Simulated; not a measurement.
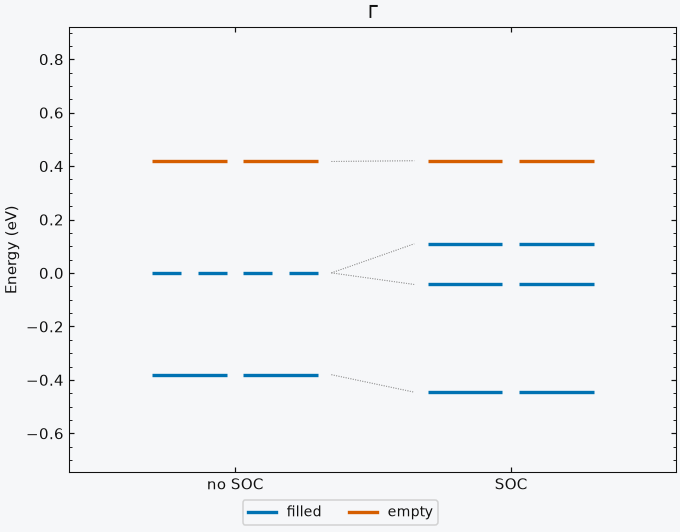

Levels at Γ, each bar one state with spin counted. Zero is the valence top without spin-orbit coupling, and the two sets are aligned on the mean of the six top valence states at Γ.

System: hexagonal-diamond (lonsdaleite-type) Ge, space group P6_3/mmc (No. 194), 4 atoms in the cell, relaxed with r2SCAN, then under −4 % hydrostatic strain; a = 3.838 Å, c = 6.329 Å (hexagonal axes). Run without spin-orbit coupling: r2SCAN, built-in PAW set, 12×12×4 k mesh, 500 eV cutoff, Fermi-Dirac smearing of 0.02 eV. Run with it: r2SCAN, built-in PAW set, 12×12×4 k mesh, 500 eV cutoff, Fermi-Dirac smearing of 0.02 eV. Neither carries moments.

### How does spin-orbit coupling change the valence top at Γ?

Without it a twofold level lies 0.381 eV above a single one. The coupling mixes them into three pairs, the lower two 0.152 and 0.555 eV under the top one.

### What happens to the direct gaps?

The vertical gap goes from 0.42 to 0.31 eV at Γ.

### And the smallest gap over all k points computed?

It narrows from 0.42 eV (valence top at Γ, conduction bottom at Γ) to 0.31 eV.

The PAW data sets were made with another functional. LDA, GGA and most meta-GGA functionals understate gaps. The cell was built by a generator and needn't be a form met in nature.

Cost: of two timed runs behind this (inputs of 4 atoms), the shorter needed 6.8 s of wall time and the longer 55 s, on 2 threads of AMD EPYC 7R13 (Zen 3), plus one NVIDIA H100 GPU for one of the runs. Of these: r2SCAN single point, 6.8 s on 2 threads. The hosts were shared with other jobs. The program was a development build.
